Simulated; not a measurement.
Run report: SrPd₅, geometry relaxation (part 1 of 3)

The run: geometry relaxation of SrPd₅ (P1, 6 atoms in the cell). Method and program: DFT with LDA, PAW plane waves.

The structure is a deliberately distorted cell.

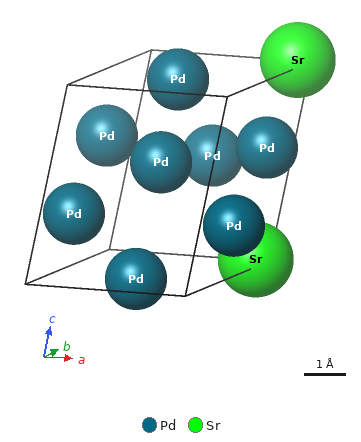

The structure as given in the input (spheres-only view of the cell of the calculation, set on other vectors, seen slightly off an axis).

**Key numbers**

```tsv
quantity	value
outcome	converged
space group (tolerance 0.01 Å)	P1 (1) → Cmmm (65)
electrons treated	100
free energy	−37669.5114 eV
Fermi energy	16.178 eV
net moment of the cell	0.00 μB
integrated absolute moment	0.00 μB
pressure	0.01 GPa
final volume	105.05 Å³
electronic character	metal
largest force (length of the vector) at the end	0.001 eV/Å
final cell	a = 5.326 Å, b = 5.279 Å, c = 4.327 Å, α = 90.00°, β = 90.00°, γ = 59.71°
hardware	2 threads of Arm Neoverse N1, 16 GiB of memory available, shared host
wall time	26 min (CPU time 52 min)
peak memory	1.4 GiB
```

The program warns: starting moments were lost or changed.

**Input**
```yaml
crystal:
  lattice:
    - [2.636305, 4.554195, -0.001463]
    - [-2.626394, 4.548474, 0.003905]
    - [-0.00438, 0.00115, 4.290684]
  atoms:
    - { symbol: Pd, position: [0.380336, 0.329321, 0.974145], spin: 1, spin_axis: [0.12126, 0.33573, 0.93412] }
    - { symbol: Pd, position: [0.704567, 0.644342, 0.042961], spin: 1, spin_axis: [0.10868, 0.95468, 0.2771] }
    - { symbol: Pd, position: [0.486446, 0.451118, 0.541883], spin: 1, spin_axis: [0.18956, -0.97682, -0.09949] }
    - { symbol: Pd, position: [0.445795, 0.036599, 0.449669], spin: 1, spin_axis: [0.96989, 0.16881, -0.17552] }
    - { symbol: Pd, position: [0.022439, 0.419516, 0.465647], spin: 1, spin_axis: [-0.56072, 0.77935, -0.27964] }
    - { symbol: Sr, position: [0.982981, 0.954115, 0.943222] }
kpoints:
  mp_grid: { grid: [4, 4, 4], shift: [0.0, 0.5, 0.0] }
magnetization:
  noncollinear: true
  spin_orbit: false
scf:
  occupations: { method: fermi_dirac }
  lower_state_search: "off"
hamiltonian:
  pseudopotentials: { kind: paw }
  xc: lda
basis:
  ecutwfc: 420
  fft_grid_basis: typed
relax:
  max_steps: 60
  cell: { p_target: 0.0 }
output:
  forces: true
  stress: true
  eigenvalues: true
  populations: true
  elf: true
  write_potential: true
  volumetric_format: npy
  dos:
    e_range: [-12, 8]
    de: 0.05
    projected: { site_lists: { Pd: [Pd], Sr: [Sr] } }
    method: { smearing: { sigma: 0.1, scheme: gaussian } }
  bader: false
checkpoint:
  read: saved_state
```

Command:
```bash
dft run input.yaml --threads 2 --pin off --max-ram 4096MiB --backend cpu --events-out ev --progress --plain --runs-dir out
```

**Log**
```
Engine: dft, aarch64-unknown-linux-gnu
Pseudopotentials: kind: paw
Pseudopotential: Pd, paw, valence charge 18, recommended cutoff 420 eV (normal), Pd.paw
Pseudopotential: Sr, paw, valence charge 10, recommended cutoff 420 eV (normal), Sr.paw
Functional definition: SPW92
  exchange = slater_x
  correlation = pw_c
Crystal: 6 atoms, lattice volume = 102.772 Å³
Basis set: ecut = 420 eV, 1989 PW (Γ)
Bands: 120, of which v1, the nominal top of the filled ones, is band 100 counted from 1 (99 counted from 0)
Symmetry: 1 space group operations
k-points: 64
Non-local potential: Pd, projectors of the file, l = 0: 2, l = 1: 2, l = 2: 2, l = 3: 1
Non-local potential: Sr, projectors of the file, l = 0: 3, l = 1: 2, l = 2: 2
PAW form: soft (Blöchl's): semilocal exchange-correlation on the pseudo side does not see the compensation charge
PAW frozen core: Pd, regenerated for the run's functional, and the local potential with it (the file was generated under x = pbe(κ = 0.804, μ = 0.2195149727645171), c = pbe(β = 0.06672455060314922))
PAW frozen core: Sr, regenerated for the run's functional, and the local potential with it (the file was generated under x = pbe(κ = 0.804, μ = 0.2195149727645171), c = pbe(β = 0.06672455060314922))
PAW one-centre angular grid: Pd, 590 points (default); XC on 64 Gauss nodes
PAW one-centre angular grid: Sr, 110 points (default); XC on 64 Gauss nodes
Initial density: read from a saved state, or passed on in memory by an earlier SCF of this step, an earlier step, the calling program or the single point that the run made first
Starting moments: Σ|m| = 5 μB on 5 of 6 sites; this step starts from the density that it was given
Initial wavefunctions: pseudopotential atomic-orbital guess
Functional: x = slater, c = lda
iter 1 solved again at ethr=9.09e-6 eV; its pass at ethr=3.10e-3 eV (dr2=9.09e-3 eV) is discarded
SCF iter   1: F=—  HF=-37664.960263 eV  |F-HF|=—  |Δ(HF+E_count)|=         —  Δρ=5.70e-3  dr2=4.03e-3  dr2_m=5.83e-4  ethr=9.09e-6  |M|=2.12e-4 ∫|m|=6.74e-4 μB  |m|>n=0.0e0 m-floor=0.0e0 τ_xc=4.9e-20  β_m=0.30  ⟨swp⟩=2.7  Hψ=43465  notcnv=0
preconditioner: auto → Kerker (q_TF=auto, 2.716 Å⁻¹)  [metal: Δε(μ)=0.003 eV  Ē_g=8.632 eV  σ=0.100 eV  W_gap=0.01  n_scr=26 (ndim 8)  ℏωp=27.9 eV  f_vac=0.015  D(μ)=5.80/eV (n_scr^D=58)]
spin=Noncollinear: Kerker preconditioning applied to the charge; magnetization (m_x, m_y, m_z) channels mix plain (no charge-response kernel on spin).
SCF iter   2: F=—  HF=-37664.964049 eV  |F-HF|=—  |Δ(HF+E_count)|=   3.79e-3  Δρ=4.03e-3  dr2=1.62e-3  dr2_m=2.86e-4  ethr=4.03e-6  |M|=1.81e-4 ∫|m|=4.88e-4 μB  |m|>n=0.0e0 m-floor=0.0e0 τ_xc=2.4e-20  β_m=0.30  ⟨swp⟩=1.0  Hψ=7680  notcnv=0
SCF iter   3: F=—  HF=-37664.967399 eV  |F-HF|=—  |Δ(HF+E_count)|=   3.35e-3  Δρ=1.44e-3  dr2=3.07e-4  dr2_m=1.40e-4  ethr=1.62e-6  |M|=1.55e-4 ∫|m|=3.69e-4 μB  |m|>n=0.0e0 m-floor=0.0e0 τ_xc=1.2e-20  β_m=0.30  ⟨swp⟩=1.0  Hψ=7680  notcnv=0
SCF iter   4: F=—  HF=-37664.967956 eV  |F-HF|=—  |Δ(HF+E_count)|=   5.56e-4  Δρ=3.90e-4  dr2=5.21e-5  dr2_m=6.89e-5  ethr=3.07e-7  |M|=1.33e-4 ∫|m|=2.81e-4 μB  |m|>n=0.0e0 m-floor=0.0e0 τ_xc=5.7e-21  β_m=0.30  ⟨swp⟩=1.0  Hψ=7680  notcnv=0
SCF iter   5: F=—  HF=-37664.968123 eV  |F-HF|=—  |Δ(HF+E_count)|=   1.68e-4  Δρ=2.73e-4  dr2=2.76e-5  dr2_m=3.38e-5  ethr=5.21e-8  |M|=1.13e-4 ∫|m|=2.17e-4 μB  |m|>n=0.0e0 m-floor=0.0e0 τ_xc=2.8e-21  β_m=0.30  ⟨swp⟩=1.0  Hψ=7680  notcnv=0
SCF iter   6: F=—  HF=-37664.968144 eV  |F-HF|=—  |Δ(HF+E_count)|=   2.07e-5  Δρ=1.91e-4  dr2=3.77e-6  dr2_m=1.66e-5  ethr=2.76e-8  |M|=9.70e-5 ∫|m|=1.71e-4 μB  |m|>n=0.0e0 m-floor=0.0e0 τ_xc=1.4e-21  β_m=0.30  ⟨swp⟩=2.5  Hψ=10967  notcnv=0
Mixer restart at iter 6: flushing history
spin-set hold released at iteration 6 (site moments contracting): the magnetisation degrees of freedom join the quasi-Newton model from the next iteration; the mixer history was flushed
SCF iter   7: F=—  HF=-37664.968156 eV  |F-HF|=—  |Δ(HF+E_count)|=   1.21e-5  Δρ=1.34e-4  dr2=2.16e-6  dr2_m=8.17e-6  ethr=3.77e-9  |M|=8.29e-5 ∫|m|=1.35e-4 μB  |m|>n=0.0e0 m-floor=0.0e0 τ_xc=6.7e-22  β_m=0.65  ⟨swp⟩=1.0  Hψ=7680  notcnv=0
SCF iter   8: F=—  HF=-37664.968168 eV  |F-HF|=—  |Δ(HF+E_count)|=   1.17e-5  Δρ=2.63e-5  dr2=1.30e-6  dr2_m=4.27e-9  ethr=2.16e-9  |M|=3.58e-5 ∫|m|=4.39e-5 μB  |m|>n=0.0e0 m-floor=0.0e0 τ_xc=3.2e-25  β_m=0.58  ⟨swp⟩=2.3  Hψ=11468  notcnv=0
SCF iter   9: F=—  HF=-37664.968168 eV  |F-HF|=—  |Δ(HF+E_count)|=   1.25e-7  Δρ=1.10e-5  dr2=3.56e-7  dr2_m=1.53e-9  ethr=1.30e-9  |M|=2.83e-5 ∫|m|=3.43e-5 μB  |m|>n=0.0e0 m-floor=0.0e0 τ_xc=1.2e-25  β_m=0.76  ⟨swp⟩=1.0  Hψ=7681  notcnv=0
SCF iter  10: F=—  HF=-37664.968168 eV  |F-HF|=—  |Δ(HF+E_count)|=   5.54e-8  Δρ=8.75e-6  dr2=1.35e-7  dr2_m=4.15e-10  ethr=3.56e-10  |M|=1.52e-5 ∫|m|=1.82e-5 μB  |m|>n=0.0e0 m-floor=0.0e0 τ_xc=3.1e-26  β_m=0.82  ⟨swp⟩=1.0  Hψ=7680  notcnv=0
SCF iter  11: F=-37664.968167 eV  HF=-37664.968167 eV  |F-HF|=1.41e-8  |Δ(HF+E_count)|=   3.62e-8  Δρ=3.39e-6  dr2=1.63e-8  dr2_m=4.03e-12  ethr=1.00e-10  |M|=9.49e-7 ∫|m|=1.68e-6 μB  |m|>n=0.0e0 m-floor=0.0e0 τ_xc=3.2e-30  ⟨swp⟩=8.4  Hψ=45801  notcnv=0
WARN: the starting moments were not kept: the SCF closed with an absolute magnetisation of 1.6e-6 μB, where they sum to 5 μB in size (5 sites). That is at most 0.1 of that sum. Measured as dr2_m measures the in/out step, that magnetisation stands 4.2e-13 eV from none, at or under the dr2_threshold of 1.0e-7 eV: it is no larger than a step whose dr2_m would equal this threshold. The system may hold no moment; this SCF shows only that its start led to no more than that. This SCF took its magnetisation from a saved state (the deck's checkpoint.read, a session's seed or a resume), or from the single point or search that the run made first, and not from the starting moments. Where the run's atoms have moved since that state, how it is taken is a key of its own (checkpoint.density_extrapolation: follow_atoms, where typed, takes the whole of its magnetisation to them with its atoms, but for some exceptions; the density_extrapolation keyword of a session's seed is the same key). To be rid of a resumed run's state, run its deck in a fresh run directory. To be rid of the state of a single point that the run made first, give starting moments in the input or, where a deck that gives them still makes one, type scf.lower_state_search: off. To try another start, run it without that state.
SCF 1 converged in 11 iterations: F = -37664.968167 eV  dr2 = 1.63e-8
  greatest PAW one-centre occupation: 0.998 electrons in one spin orbital (limit 2), on the Pd atom at site 0 (counted from 0), in its partial waves of l = 0
relax step   1: F+E_penalty+E_count = -37664.96816747 eV  Δ(F+E_penalty+E_count) = +0.000e0 eV  max|allowed force component| = 9.887e0 eV/Å  Δτ_max = 0.0000 Å  P = +25.828 GPa  Ω = 102.772 Å³  (11 SCF iters, dr2 threshold 1.00e-7 eV, accepted)
Crystal: 6 atoms, lattice volume = 106.304 Å³
Basis set: ecut = 420 eV, 2099 PW (Γ)
Initial density: handed on by an earlier stage of this run
Initial wavefunctions: those handed on with the density
iter 1 solved again at ethr=1.24e-3 eV; its pass at ethr=3.10e-3 eV (dr2=1.24e0 eV) is discarded
SCF iter   1: F=—  HF=-37669.009345 eV  |F-HF|=—  |Δ(HF+E_count)|=         —  Δρ=3.69e-2  dr2=1.24e0  dr2_m=2.39e-1  ethr=1.24e-3  |M|=1.79e-2 ∫|m|=1.65e-1 μB  |m|>n=0.0e0 m-floor=0.0e0 τ_xc=5.8e-18  β_m=0.30  ⟨swp⟩=2.2  Hψ=39100  notcnv=0
preconditioner: auto → Kerker (q_TF=auto, 2.701 Å⁻¹)  [metal: Δε(μ)=0.009 eV  Ē_g=8.356 eV  σ=0.100 eV  W_gap=0.02  n_scr=26 (ndim 8)  ℏωp=27.4 eV  f_vac=0.015  D(μ)=5.56/eV (n_scr^D=48)]
spin=Noncollinear: Kerker preconditioning applied to the charge; magnetization (m_x, m_y, m_z) channels mix plain (no charge-response kernel on spin).
SCF iter   2: F=—  HF=-37668.903806 eV  |F-HF|=—  |Δ(HF+E_count)|=   1.06e-1  Δρ=2.65e-2  dr2=6.34e-1  dr2_m=1.24e-1  ethr=1.24e-3  |M|=1.35e-2 ∫|m|=1.25e-1 μB  |m|>n=0.0e0 m-floor=0.0e0 τ_xc=3.1e-18  β_m=0.65  ⟨swp⟩=1.2  Hψ=7700  notcnv=0
SCF iter   3: F=—  HF=-37668.804292 eV  |F-HF|=—  |Δ(HF+E_count)|=   9.95e-2  Δρ=1.37e-2  dr2=3.10e-1  dr2_m=1.09e-3  ethr=6.34e-4  |M|=3.68e-3 ∫|m|=1.77e-2 μB  |m|>n=0.0e0 m-floor=0.0e0 τ_xc=3.0e-20  β_m=0.53  ⟨swp⟩=2.1  Hψ=12294  notcnv=0
SCF iter   4: F=—  HF=-37668.771634 eV  |F-HF|=—  |Δ(HF+E_count)|=   3.27e-2  Δρ=2.26e-3  dr2=6.51e-3  dr2_m=1.48e-4  ethr=3.10e-4  |M|=2.30e-3 ∫|m|=6.56e-3 μB  |m|>n=0.0e0 m-floor=0.0e0 τ_xc=6.0e-21  β_m=0.73  ⟨swp⟩=2.0  Hψ=9040  notcnv=0  defer=10
SCF iter   5: F=—  HF=-37668.770905 eV  |F-HF|=—  |Δ(HF+E_count)|=   7.28e-4  Δρ=2.22e-3  dr2=7.79e-3  dr2_m=1.35e-5  ethr=6.51e-6  |M|=1.27e-3 ∫|m|=2.41e-3 μB  |m|>n=0.0e0 m-floor=0.0e0 τ_xc=6.1e-22  β_m=0.63  ⟨swp⟩=2.0  Hψ=11302  notcnv=0  defer=10
SCF iter   6: F=—  HF=-37668.769986 eV  |F-HF|=—  |Δ(HF+E_count)|=   9.19e-4  Δρ=6.40e-4  dr2=8.63e-4  dr2_m=2.59e-6  ethr=6.51e-6  |M|=8.18e-4 ∫|m|=1.19e-3 μB  |m|>n=0.0e0 m-floor=0.0e0 τ_xc=9.3e-23  β_m=0.70  ⟨swp⟩=2.2  Hψ=9704  notcnv=0  defer=10
SCF iter   7: F=—  HF=-37668.769829 eV  |F-HF|=—  |Δ(HF+E_count)|=   1.57e-4  Δρ=2.92e-4  dr2=2.10e-4  dr2_m=6.49e-7  ethr=8.63e-7  |M|=3.85e-4 ∫|m|=7.17e-4 μB  |m|>n=0.0e0 m-floor=0.0e0 τ_xc=2.4e-23  β_m=0.85  ⟨swp⟩=2.2  Hψ=10778  notcnv=0  defer=10
SCF iter   8: F=—  HF=-37668.769923 eV  |F-HF|=—  |Δ(HF+E_count)|=   9.44e-5  Δρ=3.83e-4  dr2=2.19e-4  dr2_m=2.30e-8  ethr=2.10e-7  |M|=6.78e-5 ∫|m|=1.85e-4 μB  |m|>n=0.0e0 m-floor=0.0e0 τ_xc=1.4e-24  β_m=0.66  ⟨swp⟩=2.0  Hψ=10835  notcnv=0  defer=10
SCF iter   9: F=—  HF=-37668.769894 eV  |F-HF|=—  |Δ(HF+E_count)|=   2.86e-5  Δρ=6.62e-5  dr2=6.63e-6  dr2_m=1.08e-7  ethr=2.10e-7  |M|=2.76e-5 ∫|m|=1.43e-4 μB  |m|>n=0.0e0 m-floor=0.0e0 τ_xc=3.5e-24  β_m=0.75  ⟨swp⟩=2.2  Hψ=9458  notcnv=0  defer=10
SCF iter  10: F=—  HF=-37668.769894 eV  |F-HF|=—  |Δ(HF+E_count)|=   5.94e-7  Δρ=3.67e-5  dr2=2.39e-6  dr2_m=1.22e-8  ethr=6.63e-9  |M|=2.60e-5 ∫|m|=5.71e-5 μB  |m|>n=0.0e0 m-floor=0.0e0 τ_xc=3.2e-25  β_m=0.77  ⟨swp⟩=2.2  Hψ=10920  notcnv=0  defer=10
SCF iter  11: F=—  HF=-37668.769893 eV  |F-HF|=—  |Δ(HF+E_count)|=   3.40e-7  Δρ=2.15e-5  dr2=7.66e-7  dr2_m=9.17e-10  ethr=2.39e-9  |M|=1.63e-5 ∫|m|=2.94e-5 μB  |m|>n=0.0e0 m-floor=0.0e0 τ_xc=3.4e-26  β_m=0.74  ⟨swp⟩=2.0  Hψ=10578  notcnv=0  defer=10
iter 12 did not close the SCF: its close was put off until two iterations running show no level that it waits for move by more than its bar (scf_convergence_deferred on its scf_iter line)
SCF iter  12: F=-37668.769893 eV  HF=-37668.769893 eV  |F-HF|=2.27e-7  |Δ(HF+E_count)|=   7.03e-8  Δρ=1.29e-5  dr2=2.93e-7  dr2_m=4.53e-10  ethr=6.00e-10  |M|=1.00e-5 ∫|m|=2.47e-5 μB  |m|>n=0.0e0 m-floor=0.0e0 τ_xc=7.3e-28  β_m=0.69  ⟨swp⟩=14.2  Hψ=54771  notcnv=0
iter 13 did not close the SCF: its close was put off until two iterations running show no level that it waits for move by more than its bar (scf_convergence_deferred on its scf_iter line)
SCF iter  13: F=-37668.769893 eV  HF=-37668.769893 eV  |F-HF|=2.40e-8  |Δ(HF+E_count)|=   3.21e-8  Δρ=4.75e-6  dr2=4.96e-8  dr2_m=1.78e-10  ethr=2.93e-10  |M|=6.15e-6 ∫|m|=1.52e-5 μB  |m|>n=0.0e0 m-floor=0.0e0 τ_xc=2.8e-28  β_m=0.82  ⟨swp⟩=6.9  Hψ=49565  notcnv=0
SCF iter  14: F=-37668.769893 eV  HF=-37668.769893 eV  |F-HF|=9.49e-9  |Δ(HF+E_count)|=   8.10e-9  Δρ=2.84e-6  dr2=1.33e-8  dr2_m=5.76e-12  ethr=4.96e-11  |M|=1.16e-6 ∫|m|=2.60e-6 μB  |m|>n=0.0e0 m-floor=0.0e0 τ_xc=7.5e-30  ⟨swp⟩=6.0  Hψ=44834  notcnv=0
the starting moments were not kept: the SCF closed with an absolute magnetisation of 2.6e-6 μB, where they sum to 5 μB in size (5 sites). That is at most 0.1 of that sum. Measured as dr2_m measures the in/out step, that magnetisation stands 5.3e-13 eV from none, at or under the dr2_threshold of 6.0e-7 eV: it is no larger than a step whose dr2_m would equal this threshold.
SCF 2 converged in 14 iterations: F = -37668.769893 eV  dr2 = 1.33e-8
[... from here on the iterations of each SCF are left out, up to the last one ...]
```
